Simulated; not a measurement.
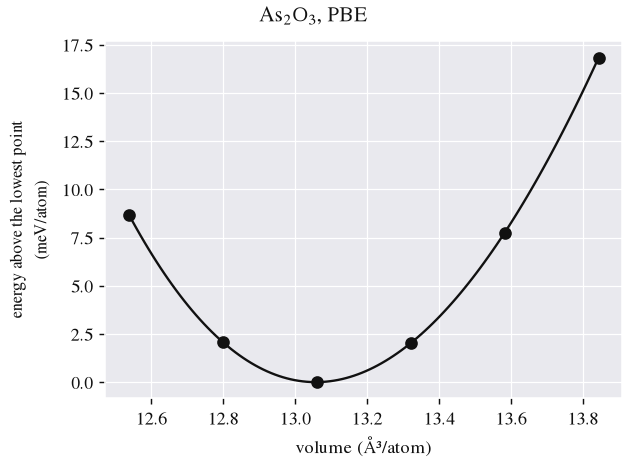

The plot gives the computed energy above the lowest point against volume for As₂O₃, space group Pn-3m (No. 224) (one of a set of cubic test structures, which need not be the stable phase).

Computed with a development build: equation of state of a cubic crystal from periodic Kohn-Sham density functional theory without spin, third-order Birch-Murnaghan fit to the free energies; pressure corrected for the finite basis. Level: PBE.

- structure type: cubic X2O3
- atoms in cell: 10
- space group number: 224
- lattice centring: simple cubic
- k mesh: 11×11×11
- occupation method: Fermi–Dirac
- occupation width: 0.06123 eV
- wave cutoff: 930 eV
- datasets: hand-made PAW
- density tolerance: 1e−09 eV
- bands: 58
- density cutoff ratio: 5
- search for lower states: default

From this curve and the settings, what does the calculation give for the pressure at the same points?

The pressure falls from 5.5 GPa at volume 12.54 Å³/atom to −6.5 GPa at 13.84 Å³/atom, and changes sign near 13.06 Å³/atom.

| volume (Å³/atom) | pressure (GPa) |
| --- | --- |
| 12.54 | 5.5 |
| 12.80 | 2.6 |
| 13.06 | 0.0 |
| 13.32 | −2.4 |
| 13.58 | −4.6 |
| 13.84 | −6.5 |

Note: cubic model structure, not the ambient form; modest k-mesh, values are not fully converged in k.
